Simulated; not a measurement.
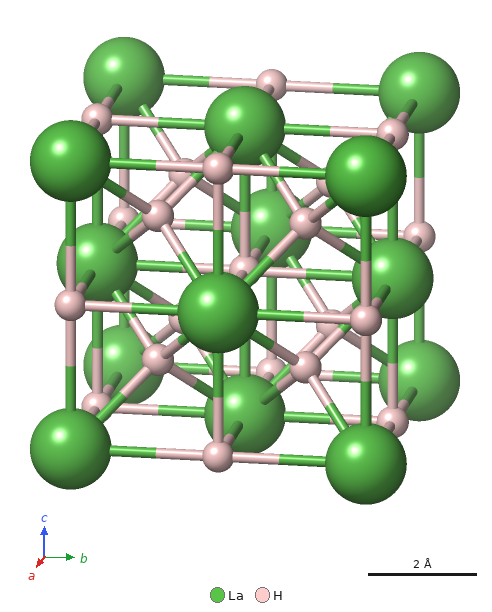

This is crystalline LaH$_{3}$ (built on the BiF3 type). The picture is a ball-and-stick view of the conventional cell (4 times the calculation's cell), seen from a free direction. Lengths and directions refer to the drawn axes.

Theory: DFT PBE, scalar-relativistic, plane waves, PAW. (plane-wave cutoff 420 eV; k-point mesh 10 × 10 × 10; occupations gaussian; smearing width 0.05 eV; no spin polarisation)

The variant: The cell is strained by +3.9 % along [3 −1 −3], +0.2 % roughly along [1 0 1], −1.9 % roughly along [0 3 −1] (volume +2.1 %) and atoms are displaced by up to 0.07 Å (root mean square over those that move 0.06 Å) relative to the cell: La 0.06 Å roughly along +b. No relaxation follows.

What is the effect?

The energy rises by 10.4 meV per atom. The pressure goes from −0.1 to −1.1 GPa. The principal stresses (compression positive) are 1.6 GPa along [2 −1 2], −0.2 GPa along [1 2 0], −4.8 GPa along [2 −1 −2]. The largest force is 0.26 eV/Å, on an H atom. The forces mostly point back along the displacements (cosine −0.75). Near-neighbour distances before and after: H–La 2.786 → 2.645 to 2.894 Å, H–La 2.413 → 2.325 to 2.550 Å. The space group (tolerance 0.01 Å) goes from Fm-3m (No. 225) to P1 (No. 1).

Drawn alike, the variant:

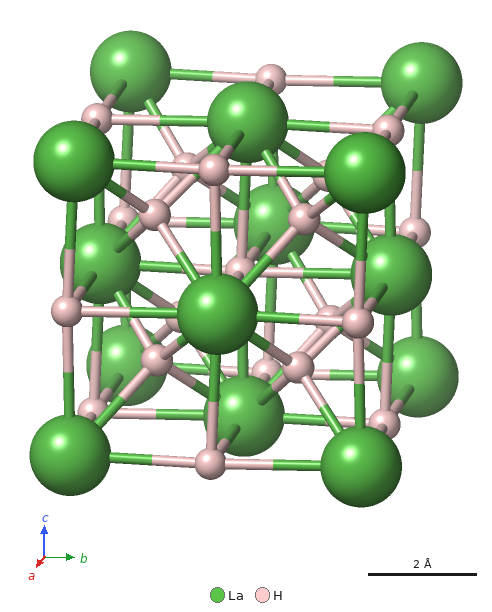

Timing: of two timed runs behind this (PBE single point; inputs of 4 atoms), the shorter took 0.71 s of wall time and the longer 8.7 s, on 2 threads of Arm Neoverse V2. Launch command: `dft run input.yaml --threads 2 --pin off --max-ram 2662MiB --backend cpu --events-out ev --progress --plain --runs-dir out`. The hosts were shared, so the times are rough. The program was a development build.
